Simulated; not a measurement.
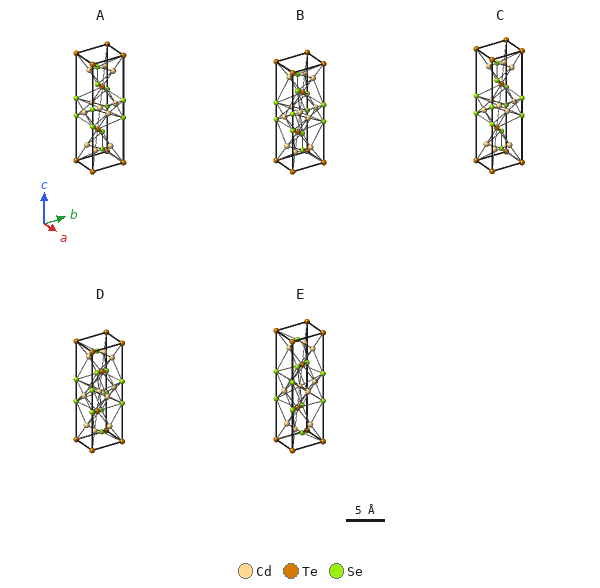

5 geometries from one relaxation of crystalline Cd3TeSe2 (a generated structure, set up in R-3m), in shuffled order. Style: ball-and-stick. Shown: the conventional cell (3 times the calculation's cell), slightly off an axis. Lengths and directions refer to the drawn axes.

Theory: DFT PBE, scalar-relativistic, plane waves, PAW. Set-up: plane-wave cutoff 420 eV; k-point mesh 6 × 6 × 6; occupations gaussian; smearing width 0.1 eV; no spin polarisation; cell and atoms relaxed; force threshold 0.01 eV/Å; at most 80 steps.

Order the frames from highest to lowest energy.

E, D, B, A, C. They are steps 0, 2, 4, 7, 11, at +1.638 eV per cell of the calculation, +1.046 eV per cell of the calculation, +0.316 eV per cell of the calculation, +55.9 meV per cell of the calculation relative to the last. The largest moves relative to the cell, 0.73 Å, are those of Se atoms. Cd and Te stay in place. The volume changes by −2.2 %, with a = b 6.295 → 6.146 Å (−2.4 %), c 14.867 → 15.251 Å (+2.6 %). Among the contacts that change: Se–Se 3.738 → 2.379 Å, Cd–Se 3.582 → 4.279 Å, Cd–Se 3.661 → 3.295 Å, Se–Te 3.685 → 3.797 Å. New near contacts form, among them: Se–Se (3.74 → 2.38 Å). Bond angles that change, for instance: Cd–Te–Cd 61.6° → 59.4°, Cd–Te–Cd 118.4° → 120.6°. The space group stays R-3m (No. 166). After 10 accepted moves (11 points after the start) the energy has fallen by 1.638 eV per cell of the calculation. Largest force component: 0.16 eV/Å at the start, 0.0043 eV/Å at the end. The pressure goes from −3.57 to −0.02 GPa. The SCF was repeated once at an unchanged geometry on a basis and grid sized afresh for the cell, which shifted the energy by 0.8 meV per cell of the calculation at most. The run took 3.9 min on 1 thread of Arm Neoverse V2, on a shared host, peak memory 0.64 GiB.
